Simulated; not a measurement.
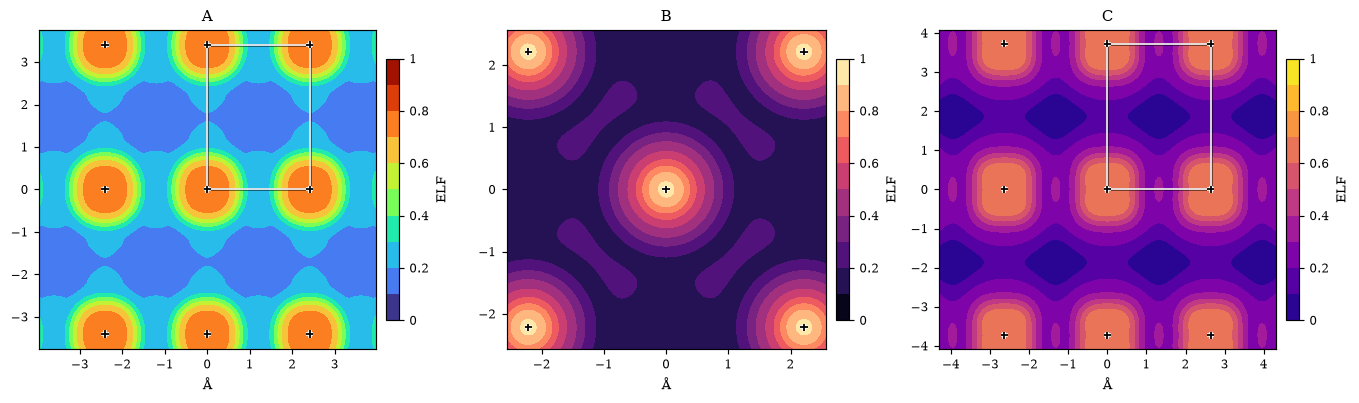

The ELF of 3 systems, each on a plane through atoms (crosses mark nuclei in the plane).

Theory: DFT, r2SCAN, plane waves (500 eV) with PAW, scalar-relativistic.

System 1: Pt, the (101) plane of the conventional cell. Space group Pm-3m; set up as Pt, simple cubic; a generated structure, not necessarily the stable one; changed on purpose from its base cell (volume × 1.04); computed pressure about −7 GPa in this cell.

```yaml
crystal:
  lattice:
    - [2.63842, 0.00000, 0.00000]
    - [0.00000, 2.63842, 0.00000]
    - [0.00000, 0.00000, 2.63842]
  atoms:
    - { symbol: Pt, position: [0.00000, 0.00000, 0.00000] }
```

System 2: Rh, the (110) plane of the conventional cell. Space group Pm-3m; set up as Rh, simple cubic; a generated structure, not necessarily the stable one; changed on purpose from its base cell (volume × 0.88); computed pressure about 35 GPa in this cell; computed without spin polarisation.

```
Rh
1.0
     2.40899    0.00000    0.00000
     0.00000    2.40899    0.00000
     0.00000    0.00000    2.40899
Rh
1
Direct
  0.00000 0.00000 0.00000
```

System 3: Cd, the (010) plane of the conventional cell. Space group Fm-3m; set up as Cd, fcc; a generated structure, not necessarily the stable one; a base cell at its own volume.

```xyz
4
Lattice="4.4315 0.0000 0.0000 0.0000 4.4315 0.0000 0.0000 0.0000 4.4315" Properties=species:S:1:pos:R:3 pbc="T T T"
Cd    0.0000    0.0000    0.0000
Cd    2.2158    2.2158    0.0000
Cd    2.2158    0.0000    2.2158
Cd    0.0000    2.2158    2.2158
```

Match each panel to its system.

Panel A is system 2, Rh: the plane holds Rh. Rh–Rh (2.41 Å): the ELF is about 0.25 at the midpoint (no shared electron pair shows on this line). Panel B is system 3, Cd: the plane holds Cd. Cd–Cd (3.13 Å): the ELF is about 0.20 at the midpoint; no localised pair shows between them. Panel C is system 1, Pt: the plane holds Pt. Pt–Pt (2.64 Å): the ELF is about 0.30 at the midpoint.

Time and hardware: 3 timed runs behind this (r2SCAN equation of state) needed 6.1 to 7.1 s of wall time each, on one thread of Intel Xeon Platinum 8259CL (Skylake/Cascade Lake). Launch command: `dft run input.yaml --threads 1 --pin off --max-ram 3584MiB --backend cpu --events-out ev --progress --plain --runs-dir out`. The hosts were shared with other jobs. The program was a development build.
